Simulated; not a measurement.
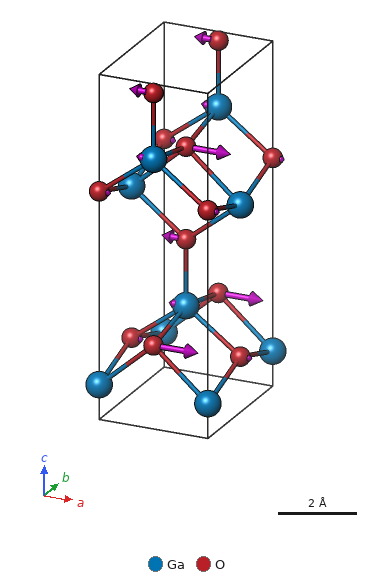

Phonons of a crystal of Ga2O3 (a generated structure), space group Amm2 (No. 38), at the zone centre. The optical levels lie at 164, 177, 236, 274, 325, 331, 385, 388, 464, 538, 636, 698 cm⁻¹. One mode is drawn. The purple arrows give the relative displacements of the atoms. A ball-and-stick model of the conventional cell (2 times the calculation's cell), seen from a free direction. Lengths and directions refer to the drawn axes.

The calculation used DFT PBE, scalar-relativistic, plane waves, PAW. Settings: plane-wave cutoff 420 eV; k-point mesh 10 × 8 × 8; occupations fixed; no spin polarisation.

Frequencies are those without the non-analytic (LO–TO) term.

### To which level does it belong?

The level at 274 cm⁻¹. This is the B₁ mode, optical level 4 of 12, counted from below, infrared- and Raman-active by symmetry. All motion is along a; the kinetic energy is shared as O 87 %, Ga 13 %. Its infrared intensity is 2.8 (D/Å)²/amu.

Timing: the PBE phonon run behind this took 36 min of wall time on one thread of Intel Xeon 6975P-C (Granite Rapids), with a peak memory of 2.2 GiB. The host was shared with other jobs. The program was a development build.
